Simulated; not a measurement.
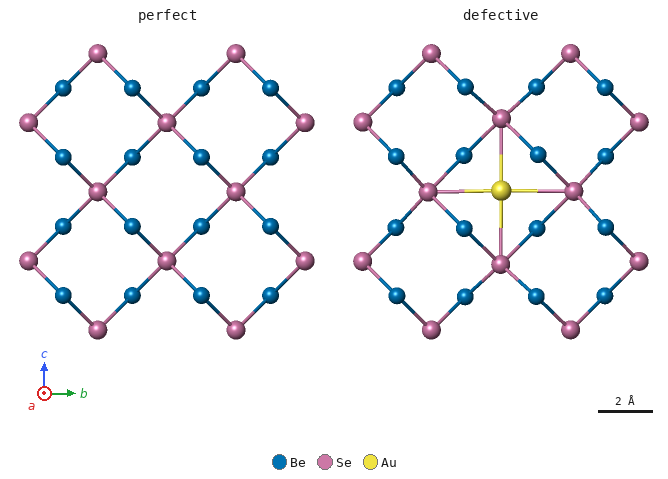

Left: perfect BeSe. Right: the same region with one point defect, after relaxing the atoms in a supercell of 64 sites. Style: ball-and-stick. Shown: the atoms within 6.0 Å of one point, in a slice 5.0 Å thick across the line of sight, along the a axis.

Method: DFT, PBEsol, PAW, plane waves. (plane-wave cutoff 420 eV; k-point mesh 1 × 1 × 1; mesh shifted by (0.25, 0.25, 0.25); no spin polarisation) Fermi-Dirac smearing of 0.01 eV. A uniform background neutralises the charged cell. The axes drawn are those of the host's conventional cell.

> Which defect is it?

An extra gold atom is put between the host's atoms (an interstitial).

The charge state of the cell is +1.

> How does the lattice respond?

The Au atom starts with 4 Be at 2.22 Å, 6 Se at 2.56 to 2.57 Å around its place and ends with 4 Be at 2.35 to 2.37 Å, 6 Se at 2.67 to 2.74 Å. Of the host's atoms, a beryllium atom moves furthest from its site, by 0.17 Å.

Limits of the set-up: the cell is charged, on a uniform background, and energies carry no finite-size correction.

Timing: the PBEsol relaxation behind this (65 atoms in its input) took 7.5 s of wall time on one NVIDIA GB300 GPU, with 8 threads of Arm Neoverse V2. The machine was shared, so the time is rough. The program was a development build.
